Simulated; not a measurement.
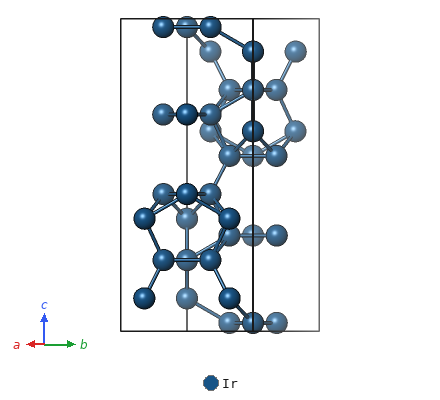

The structure, seen along [210]; the drawing may span several cells.

Given this structure, the geometry relaxed with DFT PBEsol, scalar-relativistic, plane waves, PAW; the starting structure was generated, so it need not be a known form of this composition, written in its standard cell:

```
Ir
1.0
     6.99608    0.00000    0.00000
    -3.49804    6.05878    0.00000
     0.00000    0.00000   16.55744
Ir
36
Cartesian
  -2.2600 5.3440 14.8112
  0.0000 1.4295 14.8112
  2.2600 5.3440 14.8112
  2.2600 2.7344 7.2654
  4.7360 2.7344 7.2654
  3.4980 0.5901 7.2654
  -1.2537 4.7630 0.4453
  0.0000 2.5915 0.4453
  1.2537 4.7630 0.4453
  1.2537 3.3153 5.0739
  -1.2537 3.3153 5.0739
  0.0000 5.4869 5.0739
  4.7360 1.3048 3.7729
  3.4980 3.4491 3.7729
  2.2600 1.3048 3.7729
  -1.2380 4.7540 12.7845
  1.2380 4.7540 12.7845
  0.0000 2.6097 12.7845
  5.7423 0.7239 5.9644
  3.4980 4.6111 5.9644
  1.2537 0.7239 5.9644
  -2.2443 5.3349 10.5930
  2.2443 5.3349 10.5930
  0.0000 1.4477 10.5930
  1.2380 3.3244 9.2921
  0.0000 5.4687 9.2921
  -1.2380 3.3244 9.2921
  5.7581 0.7148 1.7462
  1.2380 0.7148 1.7462
  3.4980 4.6293 1.7462
  2.2443 2.7434 11.4835
  3.4980 0.5719 11.4835
  4.7518 2.7434 11.4835
  4.7518 1.2957 16.1122
  2.2443 1.2957 16.1122
  3.4980 3.4673 16.1122
```

### What does the kinematic electron diffraction pattern along [210] look like at 200 kV (B = 0.5 Å²)?

The spots form a rectangular net whose two shortest vectors correspond to d = 5.52 Å and 3.50 Å, 90.0° apart. They are 0 0 3 and 1 -2 0. The pattern has symmetry 2mm. The lattice centring (R) removes all reflections that break −h + k + l = 3n; reflections such as 1 -2 -6, 1 -2 6, 2 -4 -6 are allowed by the space group alone, but for these atoms absent or too weak to see.

Strongest reflections with d > 1.23 Å, one of each family (|F|² from tabulated Gaussian fits of the electron scattering factors, times a small damping for the curvature of the Ewald sphere):

```
   hkl  d (Å)  I (strongest = 100)
 0 0 9  1.840                   78
 0 0 3  5.519                   61
0 0 12  1.380                   12
2 -4 0  1.749                    9
1 -2 0  3.498                    5
 0 0 6  2.760                    3
```

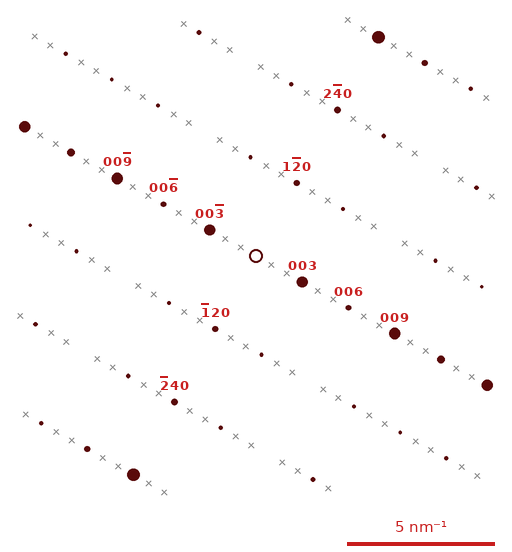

Calculated pattern, seen from the source side with [210] pointing towards the source; crosses mark the places of extinct reflections.

Timing: the PBEsol cell relaxation behind this (12 atoms in its input) needed 1.7 min on 4 threads (processor not recorded). The program was a development build.
